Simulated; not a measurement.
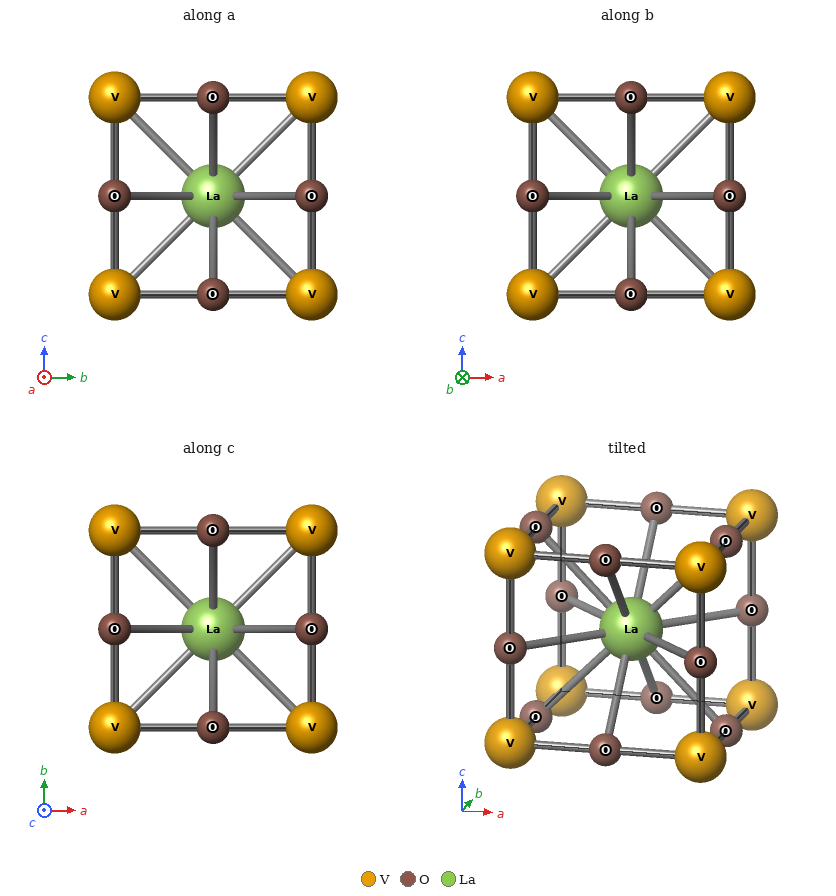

Drawn in the ball-and-stick manner and seen along the a axis, along the b axis, along the c axis and slightly off an axis. Thin lines show the conventional unit cell, with boundary atoms drawn in all their periodic places.

Lattice parameters: a = 3.974 Å, b = 3.974 Å, c = 3.974 Å, α = 90.00°, β = 90.00°, γ = 90.00°.

**Write down what is shown as a table of Wyckoff sites.**

Space group Pm-3m (No. 221).
```csv
atom,site,x,y,z
V,1a,0.0000,0.0000,0.0000
O,3d,0.5000,0.0000,0.0000
La,1b,0.5000,0.5000,0.5000
```

About the cell: it is a generated cell, made by putting these elements into a known structure type (the compound may or may not exist in this form), and it is unrelaxed. It was run through an electronic-structure code as a DFT input.

At this level of theory the cell isn't at rest (stretched, at -10 GPa), so its distances can differ from those at equilibrium, the more so the softer the solid.

Cost: the run behind this (5 atoms in its input) took 43 s of wall time on one thread (processor not recorded). The program was a development build.
